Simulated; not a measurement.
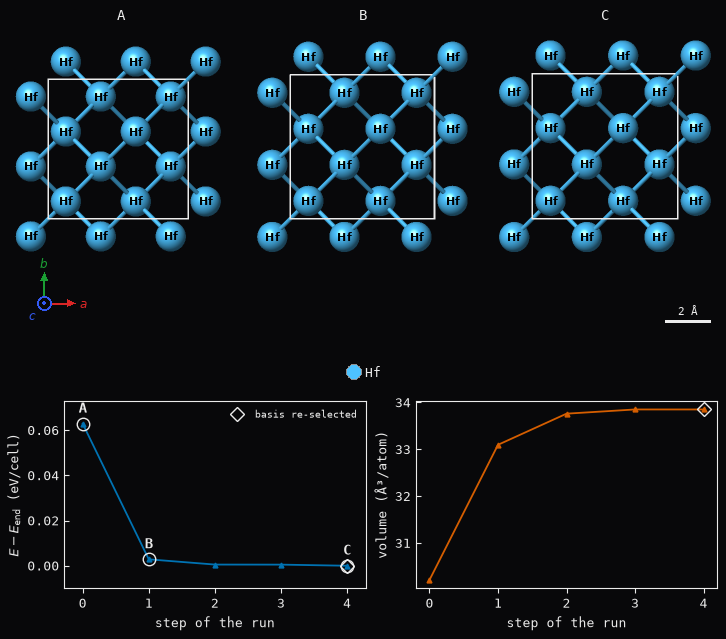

Frames of a relaxation of solid Hf (a generated structure, set up in Fd-3m), marked on the history of the run. Style: ball-and-stick. Shown: the conventional cell (4 times the calculation's cell), along the c axis. Lengths and directions refer to the drawn axes.

Phase: diamond.

These are results of DFT, r2SCAN, plane waves (500 eV) with PAW, scalar-relativistic, not measurements.

Input
```yaml
crystal:
  lattice:
    - [0.0, 3.114582262, 3.114582262]
    - [3.114582262, 0.0, 3.114582262]
    - [3.114582262, 3.114582262, 0.0]
  atoms:
    - { symbol: Hf, position: [0.125, 0.125, 0.125] }
    - { symbol: Hf, position: [0.875, 0.875, 0.875] }
hamiltonian:
  xc: r2scan
  pseudopotentials:
    kind: paw
    paw:
      Hf: "pseudopotentials/Hf.paw"
basis:
  ecutwfc: 500
  fft_grid_basis: typed
kpoints:
  mp_grid: { grid: [9, 9, 9], shift: [0, 0, 0] }
magnetization:
  spin_polarized: false
scf:
  occupations: { method: fermi_dirac, width: 0.1 }
relax:
  max_steps: 60
  f_tol: 0.01
  cell: {}
output:
  write_density: true
  write_potential: true
  elf: true
  volumetric_format: npy
```

Command:
```bash
dft run input.yaml --threads 1 --pin off --max-ram 3584MiB --backend cpu --events-out ev --progress --plain --runs-dir out
```

Question: What happens along the run?

Answer: Over 3 accepted moves (4 points after the start) the energy falls by 62.9 meV per cell of the calculation. All forces vanish by symmetry, so only the cell relaxes. The pressure goes from 3.02 to 0.01 GPa. At 1 point the geometry stayed and the basis and grid were re-selected for the new cell (energy shift of 0.5 meV per cell of the calculation at most each time). No atom moves by more than 0.005 Å relative to the cell. Cell: a = b = c 6.229 → 6.470 Å (+3.9 %). Volume +12.0 %. Among the contacts that change: Hf1–Hf2 2.697 → 2.801 Å. The space group stays Fd-3m (No. 227). Energy changes below include the shifts from bases selected anew. From step 0 to 1: volume +9.5 %, energy −60.1 meV per cell of the calculation. From step 1 to 4: volume +2.3 %, energy −2.8 meV per cell of the calculation.

The r2SCAN relaxation behind this (2 atoms in its input) took 58 s of wall time on one thread of Intel Xeon Platinum 8259CL (Skylake/Cascade Lake). The host was shared, so the time is rough. The program was a development build.
